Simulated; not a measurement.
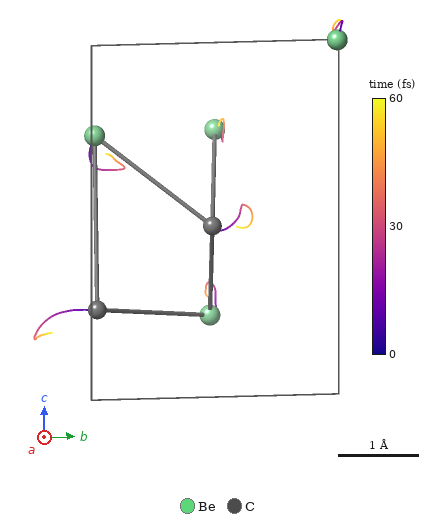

First-principles dynamics of a defect cell of composition Be2C (6 atoms in the cell), 60 fs long. Lines trace each atom's path, coloured by time; spheres stand at the starting positions. Seen along the a axis in the simulation cell.

Computed with an electronic-structure code, DFT, PAW plane waves, PBE. Settings: plane-wave cutoff 420 eV; k-point mesh 5 × 5 × 3; cold smearing 0.15 eV; Langevin thermostat (NVT); set temperature 1200 K; time step 1 fs.

> How do the atoms move?

Root-mean-square distances from the starting positions over the second half, with the common drift of all atoms taken out: C 0.66 Å, Be 0.32 Å. The run lasts only 60 fs, too short to tell vibration from diffusion. The mean temperature in the second half is 1063 K (standard deviation 214 K). The potential energy in the second half lies on average 156 meV per atom below the first frame.

Limits of the set-up: the k-point mesh is coarse for a cell with partly filled bands; the periodic images lie only 3.0 Å apart, so the values are limited by the cell's size.

The run took of the order of 2.5 core-minutes on a shared host.
